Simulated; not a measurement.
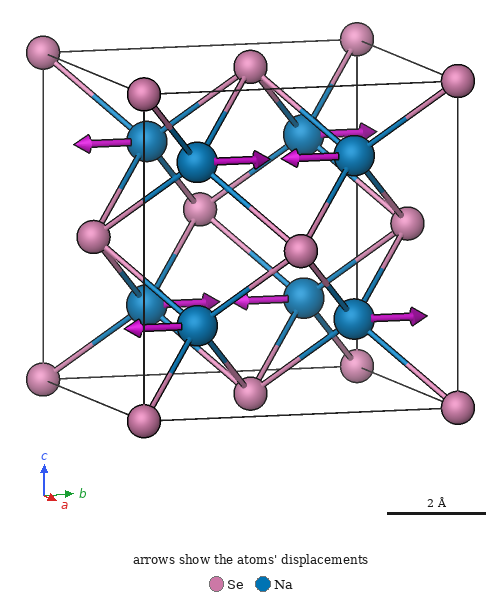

Phonons of crystalline Na2Se (a generated structure) at a fixed volume, space group Fm-3m (No. 225), at the zone centre. The optical levels lie at 166 (×3), 182 (×3) cm⁻¹. One mode is drawn. Displacements are drawn as purple arrows; their common scale and sign are arbitrary. A ball-and-stick model of the conventional cell (4 times the calculation's cell), seen slightly off an axis. Lengths and directions refer to the drawn axes.

Theory: DFT PBE, scalar-relativistic, plane waves, PAW. Set-up: plane-wave cutoff 420 eV; k-point mesh 8 × 8 × 8; occupations fixed; no spin polarisation.

Frequencies are those without the non-analytic (LO–TO) term.

Question: To which level does it belong?

Answer: The level at 182 cm⁻¹. This is the T₂g mode (triply degenerate; one member of the set is drawn), the highest optical level, Raman-active by symmetry. The Se atoms stay at rest; all motion is along b; atoms of one kind move against one another, with no net shift of their sublattice.

Run time: the PBE phonon run behind this took 3.9 min (wall time) on one thread (processor not recorded). Command: `dft run input.yaml --threads 1 --pin off --max-ram 1228MiB --backend cpu --events-out ev --progress --plain --runs-dir out`. The program was a development build.
